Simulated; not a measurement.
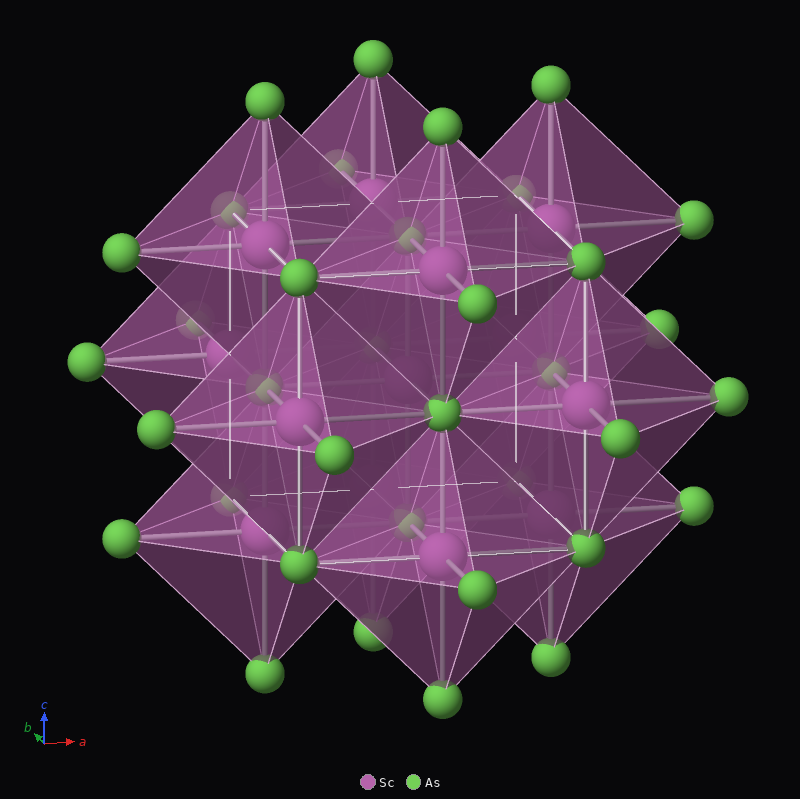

Polyhedral drawing of the structure, looking slightly off an axis. The frame is the conventional unit cell; atoms at its boundary are shown with their periodic copies. Some atoms of the next cells are drawn as well.

ScAs, space group Fm-3m (No. 225), a = 5.11 Å, b = 5.11 Å, c = 5.11 Å, α = 90.00°, β = 90.00°, γ = 90.00°.

Calculation details: DFT, PAW plane waves, PBEsol, spin-orbit; an energy cutoff of 420 eV, k-points about 0.19 Å⁻¹ apart, Fermi-Dirac smearing of 0.1 eV, no moments seeded, so the run stays non-magnetic, spinor wavefunctions.

Classify it as metallic or gapped, with the value.

Answer. A metal: bands cross the Fermi level.

What is the pressure at this volume?

Answer. The computed pressure is 22.1 GPa (compressed: it would expand).

Where the cell comes from: a generated cell, made by putting these elements into a known structure type (the compound may or may not exist in this form). No relaxation was applied. It went into a calculation with the program.

At this level of theory the cell isn't at rest (compressed, at 22 GPa), so its distances can differ from those at equilibrium, the more so the softer the solid.

Timing: the run behind this (2 atoms in its input) took 18 s (wall time) on 2 threads (processor not recorded). The program was a development build.
